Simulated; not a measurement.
# RuN (F-43m): notebook

The runs below take RuN through single point, with LDA+U, r2SCAN+U.

Program: an electronic-structure code. These are calculated values, not measurements. Logs are shortened: lines on timing, memory, paths and dates and some standing lists are left out, and cuts for length are marked.

## Step 1: The structure

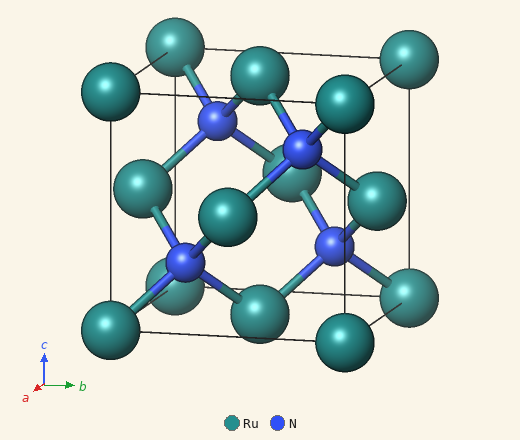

The structure, seen slightly off an axis (ruthenium teal, nitrogen blue).

The cell comes from a database or a generator and needn't be the stable form of this composition.

## Step 2: Single point, LDA+U, non-collinear spin, random start

File input.yaml:

```yaml
crystal:
  lattice:
    - [0.0, 2.4474395, 2.4474395]
    - [2.4474395, 0.0, 2.4474395]
    - [2.4474395, 2.4474395, 0.0]
  atoms:
    - { symbol: Ru, position: [0.0, 0.0, 0.0], spin: 0.77, spin_axis: [-0.123, -0.581, -0.49] }
    - { symbol: "N", position: [0.25, 0.25, 0.25] }
hamiltonian:
  xc: lda
  pseudopotentials: { kind: paw }
  hubbard: { sites: [{ species: Ru, l: d, u_eff: 5.0 }] }
magnetization:
  noncollinear: true
  spin_orbit: false
kpoints:
  mp_grid: { grid: [7, 7, 7] }
scf:
  occupations: { method: gaussian, width: 0.05 }
output:
  forces: true
  stress: true
  eigenvalues: true
```

Potentials or basis: built-in PAW.

On the command line:

```bash
$ dft run input.yaml --threads 2 --pin off --max-ram 5632MiB --backend cpu --events-out ev --progress --plain --runs-dir out
```

The log of the run:

```text
Warning: RAYON_NUM_THREADS=2 ignored (pool sized by the plan → 2); use --threads N
Ru: projections on atomic orbitals take those of the free atom [Ar 3d10] 4s2 4p6 4d7 5s1, of charge +0.00 (hamiltonian.pseudopotentials.projection_atoms); the dataset's partial waves leave at most 8.1e-6 of an orbital's norm unspanned inside its sphere
N: projections on atomic orbitals take those of the free atom [He] 2s2 2p3, of charge +0.00 (hamiltonian.pseudopotentials.projection_atoms); the dataset's partial waves leave at most 9.3e-9 of an orbital's norm unspanned inside its sphere
Engine: dft, x86_64-unknown-linux-gnu
Pseudopotentials: kind: paw
Pseudopotential: Ru, paw, valence charge 16, recommended cutoff 420 eV (normal), Ru.paw
Pseudopotential: N, paw, valence charge 5, recommended cutoff 420 eV (normal), N.paw
Functional definition: SPW92
  exchange = slater_x
  correlation = pw_c
davidson cushion auto → off  (block headroom 9 ≥ Hubbard manifold empty extent 3; pin scf.eigensolver.cushion to override)
this run first makes a single point of its starting geometry on two collinear spin channels, or without spin where it has no moments, for its own SCFs to start from. `scf.lower_state_search: off` leaves that single point out
Crystal: 2 atoms, lattice volume = 29.320 Å³
Basis set: ecut = 420 eV, 537 PW (Γ)
Bands: 15, of which v1, the nominal top of the filled ones, is band 11 counted from 1 (10 counted from 0)
Symmetry: 24 space group operations
Space group: F-43m (ITA 216), of the structure as read, at distance tolerance 3.1e-5 Å
Magnetic group: BNS 216.74 (UNI 1576), of the structure as read, at distance tolerance 3.1e-5 Å
k-points: 20 of 343 (time reversal used)
Non-local potential: Ru, projectors of the file, l = 0: 3, l = 1: 2, l = 2: 2, l = 3: 1
Non-local potential: N, projectors of the file, l = 0: 2, l = 1: 2, l = 2: 1
PAW form: soft (Blöchl's): semilocal exchange-correlation on the pseudo side does not see the compensation charge
PAW frozen core: Ru, regenerated for the run's functional, and the local potential with it (the file was generated under x = pbe(κ = 0.804, μ = 0.2195149727645171), c = pbe(β = 0.06672455060314922))
PAW frozen core: N, regenerated for the run's functional, and the local potential with it (the file was generated under x = pbe(κ = 0.804, μ = 0.2195149727645171), c = pbe(β = 0.06672455060314922))
PAW one-centre angular grid: Ru, 590 points (default); XC on 64 Gauss nodes
PAW one-centre angular grid: N, 110 points (default); XC on 64 Gauss nodes
Initial density: superposition of atomic densities (chi_scale 0.1, normalization cell, long waves kept (reshape's long-wave potential 0.00 eV rms))
Starting moments: Σ|m| = 0.77 μB on 1 of 2 sites
Initial wavefunctions: pseudopotential atomic-orbital guess
Functional: x = slater, c = lda
SCF iter   1: F=—  HF=-6125.482097 eV  |F-HF|=—  |Δ(HF+E_count)|=         —  Δρ=4.42e-2 (↑3.68e-2 ↓4.42e-2)  dr2=1.42e0  dr2_m=3.87e-2  M=-0.593 μB ∫|m|=0.673 μB  β_m=0.30  ethr=3.10e-3  ⟨swp⟩=5.7  Hψ=2813  notcnv=0
preconditioner: auto → none  [insulator: Δε(μ)=0.061 eV  Ē_g=9.617 eV  σ=0.050 eV  W_gap=0.57  n_scr=14 (ndim 8)  ℏωp=24.7 eV  f_vac=0.000  D(μ)=2.94/eV (n_scr^D=26)  ε∞_Penn≈7.6]
SCF iter   2: F=—  HF=-6125.596761 eV  |F-HF|=—  |Δ(HF+E_count)|=   1.15e-1  Δρ=3.89e-2 (↑3.89e-2 ↓3.08e-2)  dr2=6.61e-1  dr2_m=5.85e-2  M=-0.370 μB ∫|m|=0.550 μB  β_m=0.30  ethr=3.10e-3  ⟨swp⟩=2.8  Hψ=1321  notcnv=0  defer=19
preconditioner: auto → Kerker (q_TF=auto, 2.581 Å⁻¹)  [metal: Δε(μ)=0.035 eV  Ē_g=9.567 eV  σ=0.050 eV  W_gap=0.36  n_scr=14 (ndim 8)  ℏωp=24.7 eV  f_vac=0.000  D(μ)=2.67/eV (n_scr^D=26)]
spin=Collinear: Kerker preconditioning applied to the charge; magnetization (m = ρ↑ − ρ↓) channel mixes plain (no charge-response kernel on spin).
SCF iter   3: F=—  HF=-6125.708802 eV  |F-HF|=—  |Δ(HF+E_count)|=   1.12e-1  Δρ=2.87e-2 (↑2.87e-2 ↓2.70e-2)  dr2=1.75e-1  dr2_m=4.44e-2  M=-0.319 μB ∫|m|=0.491 μB  β_m=0.30  ethr=3.10e-3  ⟨swp⟩=2.0  Hψ=1036  notcnv=0  defer=21
SCF iter   4: F=—  HF=-6125.824667 eV  |F-HF|=—  |Δ(HF+E_count)|=   1.16e-1  Δρ=1.72e-2 (↑1.72e-2 ↓1.11e-2)  dr2=6.40e-2  dr2_m=4.43e-2  M=-0.186 μB ∫|m|=0.425 μB  β_m=0.30  ethr=8.31e-4  ⟨swp⟩=3.0  Hψ=1192  notcnv=0  defer=21
SCF iter   5: F=—  HF=-6125.911993 eV  |F-HF|=—  |Δ(HF+E_count)|=   8.73e-2  Δρ=1.24e-2 (↑1.24e-2 ↓1.20e-2)  dr2=2.47e-2  dr2_m=3.04e-2  M=-0.148 μB ∫|m|=0.385 μB  β_m=0.30  ethr=3.05e-4  ⟨swp⟩=2.0  Hψ=1057  notcnv=0  defer=22
SCF iter   6: F=—  HF=-6125.974302 eV  |F-HF|=—  |Δ(HF+E_count)|=   6.23e-2  Δρ=8.93e-3 (↑8.93e-3 ↓8.64e-3)  dr2=1.29e-3  dr2_m=2.04e-2  M=-0.112 μB ∫|m|=0.360 μB  β_m=0.30  ethr=1.18e-4  ⟨swp⟩=2.1  Hψ=893  notcnv=0  defer=22
SCF iter   7: F=—  HF=-6126.012446 eV  |F-HF|=—  |Δ(HF+E_count)|=   3.81e-2  Δρ=7.46e-3 (↑6.63e-3 ↓7.46e-3)  dr2=1.78e-3  dr2_m=1.30e-2  M=-0.094 μB ∫|m|=0.336 μB  β_m=0.30  ethr=6.14e-6  ⟨swp⟩=1.9  Hψ=931  notcnv=0  defer=22
[... 91 lines left out ...]
Bands: 30, of which v1, the nominal top of the filled ones, is band 21 counted from 1 (20 counted from 0)
Symmetry: 1 space group operations
Magnetic group: BNS 1.1 (UNI 1), of the structure as read, at distance tolerance 3.1e-5 Å
k-points: 343
Stability of the state it starts from, as read at its close in the collinear treatment: not read negative (Ritz values of 1 − χ₀K, real part plus size of imaginary part, from 0.18 to 0.19, by its mixing steps under the symmetry group of the SCF that read it); its run was given moments
iter 1 solved again at ethr=1.34e-6 eV; its pass at ethr=1.00e-1 eV (dr2=2.81e-4 eV) is discarded
SCF iter   1: F=—  HF=-6126.078965 eV  |F-HF|=—  |Δ(HF+E_count)|=         —  Δρ=8.35e-7  dr2=1.10e-10  dr2_m=4.89e-12  ethr=1.34e-6  |M|=2.82e-6 ∫|m|=1.08e-5 μB  |m|>n=0.0e0 m-floor=0.0e0 τ_xc=1.2e-27  β_m=0.30  ⟨swp⟩=2.0  Hψ=99658  notcnv=0
eigensolver tolerance schedule: the retry pair's looser diagonalisation over-reported the residual by 144938.38 of it (diagonalisation noise at an unbounded share of the residual, at the tolerance the schedule requests for it); recorded, not acted on — ethr = c·dr2/N_el stays at c = 1.0e-1
SCF iter   2: F=-6126.078965 eV  HF=-6126.078965 eV  |F-HF|=1.52e-10  |Δ(HF+E_count)|=   9.48e-9  Δρ=8.45e-7  dr2=2.09e-10  dr2_m=3.72e-12  ethr=1.51e-12 (applied; sched 1.00e-12)  |M|=2.72e-6 ∫|m|=1.01e-5 μB  |m|>n=0.0e0 m-floor=0.0e0 τ_xc=6.7e-28  ⟨swp⟩=5.0  Hψ=33968  notcnv=0
WARN: the starting moments were not kept: the SCF closed with an absolute magnetisation of 1.0e-5 μB, where they sum to 0.77 μB in size (1 site). That is at most 0.1 of that sum. Measured as dr2_m measures the in/out step, that magnetisation stands 3.5e-11 eV from none, at or under the dr2_threshold of 1.0e-7 eV: it is no larger than a step whose dr2_m would equal this threshold. The system may hold no moment; this SCF shows only that its start led to no more than that. This SCF took its magnetisation from a saved state (the deck's checkpoint.read, a session's seed or a resume), or from the single point or search that the run made first, and not from the starting moments. Where the run's atoms have moved since that state, how it is taken is a key of its own (checkpoint.density_extrapolation: follow_atoms, where typed, takes the whole of its magnetisation to them with its atoms, but for some exceptions; the density_extrapolation keyword of a session's seed is the same key). To be rid of a resumed run's state, run its deck in a fresh run directory. To be rid of the state of a single point that the run made first, give starting moments in the input or, where a deck that gives them still makes one, type scf.lower_state_search: off. To try another start, run it without that state.
SCF 3 converged in 2 iterations: F = -6126.078965 eV  dr2 = 2.09e-10
WARN: this state was not checked for a lower one beside it: the run's test of it (scf.lower_state_search) could not run behind this SCF: none is made under non-collinear spin (noncollinear)
SCF converged after 2 iterations
Magnetization: |M| = 0.0000 μB,  M = (+0.0000, +0.0000, +0.0000) μB
Absolute magnetization: 0.0000 μB (∫|m|, with the PAW one-centre terms)
  site 0: m = (+0.0000, +0.0000, +0.0000) μB, |m| = 0.0000 μB  (R = 0.87 Å)
  site 1: m = (-0.0000, -0.0000, -0.0000) μB, |m| = 0.0000 μB  (R = 0.87 Å)
Free energy (F): -6126.078965 eV
Harris-Foulkes:  -6126.078965 eV  (|F-HF|=1.52e-10)
Internal energy: -6126.077449 eV  (E = F + TS)
E sigma→0 (E₀):  -6126.078207 eV
Entropy (-TS):   -0.001516 eV (-0.758 meV/atom)
Fermi energy:    11.316032 eV
--- Per-component energies (eV) ---
  E_band       = -227.077614
  E_kinetic    = 631.484163
  E_local      = -2052.738573  (includes V_loc(G=0)·N_el)
  E_nonlocal   = 397.302564
  E_hartree    = 678.368795
  E_xc         = -242.715505
  E_vxc        = -306.665913  (∫ρ·V_xc dr)
  E_hubbard    = 4.229756  (on-site DFT+U / exact-exchange correction)
  E_vhub       = -8.832817  (the Hubbard potential's part of the band-sum identity)
  E_paw        = -3458.916787  (= ΣΔE_a)
  E_vpaw       = -244.364140  (= ΣTr[D̂ρ^β])
  E_aug_tail   = -0.000139  (compensation charges beyond the density's cutoff)
  E_ewald      = -2083.743453
  E_core_change = 0.651729  (= ΣΔE_core)
  E_smearing   = -0.001516  (= −TS)
  E_closure    = -0.000000  (closes the sum)
  Σ components = -6126.078965   (vs F -6126.078965, Δ=0.00e0)
--- Hubbard shell moments (per corrected site; Tr N, ν in electrons; μ in μ_B) ---
  shell 0: Tr N=6.9169  μ_S=(+0.0000, +0.0000, +0.0000)  μ_L=(-0.0000, +0.0000, +0.0000)  μ=(+0.0000, +0.0000, +0.0000)  ν=0.0000 along (+0.160, +0.755, +0.636)
--- Forces (eV/Å), atoms counted from 1 ---
  atom   1  Ru    -0.00000017     0.00000001    -0.00000018
  atom   2  N      0.00000007     0.00000003     0.00000011
  max |Σ_I F_I| component: 1.07e-7 eV/Å
--- Stress (GPa, compression-positive) ---
      -42.715909      -0.000002      -0.000001
       -0.000001     -42.715909      -0.000001
       -0.000001      -0.000001     -42.715909
  P = ⅓ Tr σ = -42.7159 GPa (-427.159 kbar)
--- Band table (eV; the first three rows and the last of 343) ---
  k-point 0: bands = ["-60.8905", "-60.8904", "-30.8964", "-30.8964", "-30.8964", "-30.8964", "-30.8964", "-30.8964", "-3.3860", "-3.3860", "6.2321", "6.2321", "6.2321", "6.2321", "6.2321", "6.2321", "8.4275", "8.4275", "8.4275", "8.4275", "12.7630", "12.7630", "15.0254", "15.0254", "15.0254", "15.0255", "15.0255", "15.0255", "24.9487", "24.9487"]
  k-point 1: bands = ["-60.8893", "-60.8893", "-30.9127", "-30.9127", "-30.8989", "-30.8989", "-30.8989", "-30.8989", "-3.2519", "-3.2519", "6.0937", "6.0937", "6.3076", "6.3076", "6.3076", "6.3076", "8.4353", "8.4353", "8.4353", "8.4353", "13.3597", "13.3597", "14.6251", "14.6251", "14.8780", "14.8780", "14.8780", "14.8780", "23.0592", "23.0592"]
  k-point 2: bands = ["-60.8869", "-60.8868", "-30.9492", "-30.9492", "-30.9044", "-30.9044", "-30.9044", "-30.9044", "-2.9593", "-2.9593", "6.0703", "6.0703", "6.3716", "6.3716", "6.3716", "6.3716", "8.6796", "8.6796", "8.6796", "8.6796", "12.6567", "12.6567", "14.3723", "14.3723", "14.3723", "14.3723", "15.6562", "15.6562", "20.6947", "20.6947"]
  k-point 342: bands = ["-60.8893", "-60.8893", "-30.9127", "-30.9127", "-30.8989", "-30.8989", "-30.8989", "-30.8989", "-3.2519", "-3.2519", "6.0937", "6.0937", "6.3076", "6.3076", "6.3076", "6.3076", "8.4353", "8.4353", "8.4353", "8.4353", "13.3597", "13.3597", "14.6251", "14.6251", "14.8780", "14.8780", "14.8780", "14.8780", "23.0592", "23.0592"]
Occupation matrices written to <dir>
```

Run time: 70 s. Hardware: 2 threads of Intel Xeon Platinum 8375C at 2.90GHz (Ice Lake), shared host; peak memory 0.7 GiB.

What came out:

```
Free energy            : -6126.0790 eV
Pressure               : -42.7 GPa
Band gap on the k mesh : none (metal or under the smearing width)
Net moment             : 0.00 μB per cell
Absolute moment        : 0.00 μB per cell
```

Levels at points of the mesh, in eV from the Fermi level:
```
           k point  band 17  band 18  band 19  band 20  band 21  band 22  band 23  band 24
(0.00, 0.00, 0.00)    -2.89    -2.89    -2.89    -2.89     1.45     1.45     3.71     3.71
```

Moments on the atoms (μB; x, y, z):
```
Ru  0.00 0.00 0.00
N   0.00 0.00 0.00
```

Caveat: the magnetic or orbital state may not be the lowest; a pressure of tens of GPa on the cell as given is suspect, and the run, the potentials or the cell itself is likely at fault; the pressure holds a Pulay correction of +0.4 GPa for the finite cutoff; the PAW data sets come from PBE, with cores solved anew for the run's functional, which leaves a small shift of forces and pressure; the starting moments weren't kept. The state reached can hang on the start; a lower one may exist.

## Step 3: Single point, r2SCAN+U, collinear spin, random start

File input.yaml:

```yaml
crystal:
  lattice:
    - [0.0, 2.4474395, 2.4474395]
    - [2.4474395, 0.0, 2.4474395]
    - [2.4474395, 2.4474395, 0.0]
  atoms:
    - { symbol: Ru, position: [0.0, 0.0, 0.0], spin: -0.07 }
    - { symbol: "N", position: [0.25, 0.25, 0.25] }
hamiltonian:
  xc: r2scan
  pseudopotentials: { kind: paw }
  hubbard: { sites: [{ species: Ru, l: d, u_eff: 2.0 }] }
magnetization:
  spin_polarized: true
kpoints:
  mp_grid: { grid: [7, 7, 7] }
scf:
  occupations: { method: gaussian, width: 0.05 }
output:
  forces: true
  stress: true
  eigenvalues: true
```

Potentials or basis: built-in PAW.

On the command line:

```bash
$ dft run input.yaml --threads 2 --pin off --max-ram 5632MiB --backend cpu --events-out ev --progress --plain --runs-dir out
```

It took 6.2 s on 2 threads of Intel Xeon Platinum 8375C at 2.90GHz (Ice Lake), shared host; peak memory 0.44 GiB.

It converged, with:

* Free energy: -6272.4411 eV
* Pressure: -37.6 GPa
* Band gap on the k mesh: none (metal or under the smearing width)
* Net moment: -0.04 μB per cell
* Absolute moment: 0.06 μB per cell
* Site moments: Ru -0.04; N +0.01 μB

Levels at points of the mesh, in eV from the Fermi level:
Spin up:
```tsv
k point	band 7	band 8	band 9	band 10	band 11	band 12	band 13	band 14
(0.00, 0.00, 0.00)	-5.53	-5.53	-2.13	-2.13	1.44	3.72	3.72	3.72
```
Spin down:
```tsv
k point	band 8	band 9	band 10	band 11	band 12	band 13
(0.00, 0.00, 0.00)	-5.57	-2.14	-2.14	1.42	3.67	3.67
```

Eigenvalues of the final occupation matrices:
```tsv
site	spin	trace	eigenvalues
site 1	1	3.42	0.52 0.52 0.52 0.92 0.92
site 1	2	3.46	0.54 0.54 0.54 0.92 0.92
```

Caveat: the magnetic or orbital state may not be the lowest; a pressure of tens of GPa on the cell as given is suspect, and the run, the potentials or the cell itself is likely at fault; the PAW data sets come from PBE, with cores solved anew for the run's functional, which leaves a small shift of forces and pressure.

## Step 4: Single point, r2SCAN+U, collinear spin, ferromagnetic start

input.yaml, as its differences from that of step 3:

```diff
@@ -6,3 +6,3 @@
   atoms:
-    - { symbol: Ru, position: [0.0, 0.0, 0.0], spin: -0.07 }
+    - { symbol: Ru, position: [0.0, 0.0, 0.0], spin: 1.0 }
     - { symbol: "N", position: [0.25, 0.25, 0.25] }
```

On the command line:

```bash
$ dft run input.yaml --threads 2 --pin off --max-ram 5632MiB --backend cpu --events-out ev --progress --plain --runs-dir out
```

Wall time 20 s (2 threads of Intel Xeon Platinum 8375C at 2.90GHz (Ice Lake), shared host); peak memory 0.45 GiB.

It converged, with:

```yaml
Free_energy: -6272.4411 eV
Pressure: -37.6 GPa
Band_gap_on_the_k_mesh: none (metal or under the smearing width)
Net_moment: 0.04 μB per cell
Absolute_moment: 0.06 μB per cell
Site_moments: Ru +0.04; N -0.01 μB
```

Levels at points of the mesh, in eV from the Fermi level:
Spin up:
```csv
k point,band 6,band 7,band 8,band 9,band 10,band 11,band 12,band 13,band 14,band 15
"(0.00, 0.00, 0.00)",-5.57,-5.57,-5.57,-2.14,-2.14,1.42,3.67,3.67,3.67,14.11
```
Spin down:
```tsv
k point	band 6	band 7	band 8	band 9	band 10	band 11	band 12	band 13	band 14	band 15
(0.00, 0.00, 0.00)	-5.53	-5.53	-5.53	-2.13	-2.13	1.44	3.72	3.72	3.72	14.11
```

Eigenvalues of the final occupation matrices:
| site | spin | trace | eigenvalues |
| --- | --- | --- | --- |
| site 1 | 1 | 3.46 | 0.54 0.54 0.54 0.92 0.92 |
| site 1 | 2 | 3.42 | 0.52 0.52 0.52 0.92 0.92 |

Caveat: the magnetic or orbital state may not be the lowest; a pressure of tens of GPa on the cell as given is suspect, and the run, the potentials or the cell itself is likely at fault; the PAW data sets come from PBE, with cores solved anew for the run's functional, which leaves a small shift of forces and pressure; the starting moments weren't kept. The state reached can hang on the start; a lower one may exist.

[end of part 1 of 2]
